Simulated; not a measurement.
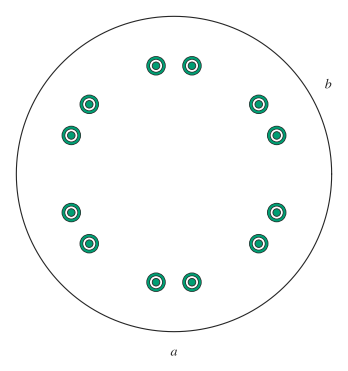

Stereographic projection: filled dots lie in the upper hemisphere, open rings in the lower. The c axis points at the viewer. The poles are all faces of one general form. Computed from the symmetry operations of a computed or model structure of composition Ag, which need not be its known form.

Question: Identify the point group and its elements.

Answer: 6/mmm (D6h), order 24, hexagonal system: one sixfold axis, six twofold axes, seven mirror planes, an inversion centre.

Question: Can such a crystal be piezoelectric, pyroelectric or chiral?

Answer: It is centrosymmetric, so neither piezoelectric nor pyroelectric; it is not chiral.

Time and hardware: the PBE cell relaxation behind this (2 atoms in its input) needed 33 s (wall time) on 2 threads (processor not recorded). The program was a development build.
